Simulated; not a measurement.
System: Rh, space group Fm-3m (No. 225) (one of a set of cubic test structures, which need not be the stable phase).

Computed with a development build: equation of state of a cubic crystal from periodic Kohn-Sham density functional theory without spin, third-order Birch-Murnaghan fit to the free energies; pressure corrected for the finite basis. Level: HSE06.

structure type fcc; atoms in cell 1; space group number 225; lattice centring face-centred primitive; k mesh 6×6×6; occupation method Fermi–Dirac; occupation width 0.1 eV; wave cutoff 700 eV; datasets hard PAW; density tolerance 1e-10 eV; bands 13; density cutoff ratio 4; search for lower states default; exchange singularity regularized.

Predict the energy above the lowest point and pressure against volume. The volume takes the values 12.92, 13.34, 13.76, 14.19, 14.61 Å³/atom.

A third-order Birch–Murnaghan fit gives V0 = 13.57 Å³/atom, B0 = 284 GPa and B′ = 5.3. The energy above the lowest point is 27.8 meV/atom at volume 12.92 Å³/atom and 57.8 meV/atom at 14.61 Å³/atom; the lowest computed point is at volume 13.76 Å³/atom (0.0 meV/atom). The pressure falls from 15.8 GPa at volume 12.92 Å³/atom to −17.2 GPa at 14.61 Å³/atom, and changes sign near 13.58 Å³/atom.

```csv
volume (Å³/atom),energy above the lowest point (meV/atom),pressure (GPa)
12.92,27.8,15.8
13.34,1.0,5.0
13.76,0.0,-3.9
14.19,20.2,-11.2
14.61,57.8,-17.2
```

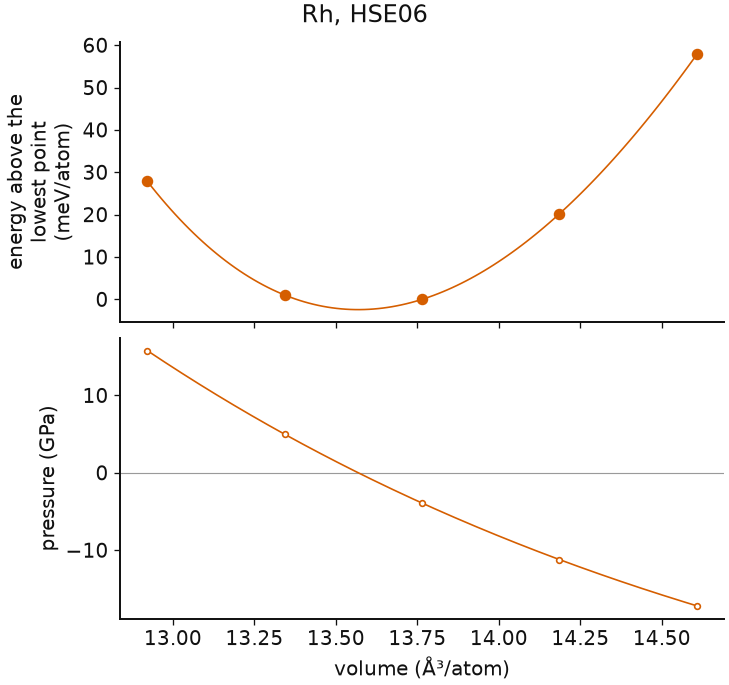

Keep in mind: coarse k-mesh, values are not converged in k; pseudopotentials made with PBE, not this functional.
